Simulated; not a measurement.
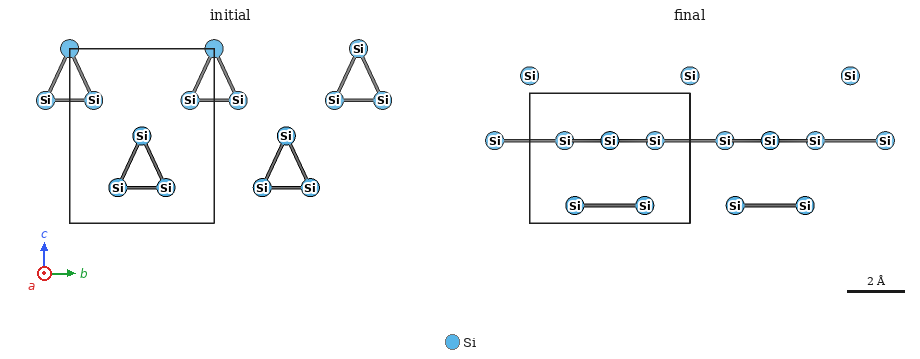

The structure of a crystal of Si (built on the random type) (coarse preliminary run) before (left) and after (right) a relaxation, at one scale.

Style: ball-and-stick. Shown: the conventional cell (2 times the calculation's cell), repeated 1 × 2 × 1 with one cell outlined, along the a axis. Lengths and directions refer to the drawn axes.

Case: random cell with space group Imm2 (No. 44).

Theory: DFT PBE, scalar-relativistic, plane waves, PAW.

Input file:
```yaml
crystal:
  lattice:
    - [-2.1031487557, 2.5635606296, 3.0957815347]
    - [2.1031487557, -2.5635606296, 3.0957815347]
    - [2.1031487557, 2.5635606296, -3.0957815347]
  atoms:
    - { symbol: Si, position: [0.87009, 0.20342, 0.66667] }
    - { symbol: Si, position: [0.53675, 0.20342, 0.33333] }
    - { symbol: Si, position: [0.0, 0.5, 0.5] }
basis:
  ecutwfc: 420
kpoints:
  mp_grid: { grid: [6, 6, 6] }
hamiltonian:
  xc: pbe
scf:
  occupations: { method: gaussian, width: 0.1 }
  lower_state_search: "off"
output:
  forces: true
  stress: true
  eigenvalues: true
relax:
  adjacent_minimum: "off"
  f_tol: 0.04
  max_steps: 70
  cell: { stress_tol: 0.4 }
```

> What changed between the two?

Over 12 accepted moves (15 points after the start) the energy falls by 6.568 eV per cell of the calculation. Largest force component: 21 eV/Å at the start, 0.017 eV/Å at the end. The pressure goes from 33.23 to −0.03 GPa. The line search rejected the trial steps at points 9, 11 of the run, counted from 0. At 1 point the geometry stayed and the basis and grid were re-selected for the new cell (energy shift of 0.6 meV per cell of the calculation at most each time). Si3 moves most relative to the cell: 0.62 Å along +c. The drawn cell changes as follows: a 4.206 → 3.792 Å (−9.8 %), b 5.127 → 5.692 Å (+11.0 %), c 6.192 → 4.605 Å (−25.6 %); the volume changes by −25.6 %. Near-neighbour distances that change, for instance: Si1–Si3 4.438 → 2.616 Å, Si1–Si2 3.839 → 3.005 Å, Si1–Si2 (another image) 1.709 → 2.482 Å, Si1–Si3 (another image) 2.025 → 2.616 Å. New near contacts form: Si1–Si3 (2.99 → 2.48 Å), Si2–Si3 (2.99 → 2.48 Å). The space group (tolerance 0.01 Å) goes from Imm2 (No. 44) to Immm (No. 71). The run took of the order of 30 core-seconds on a shared host.
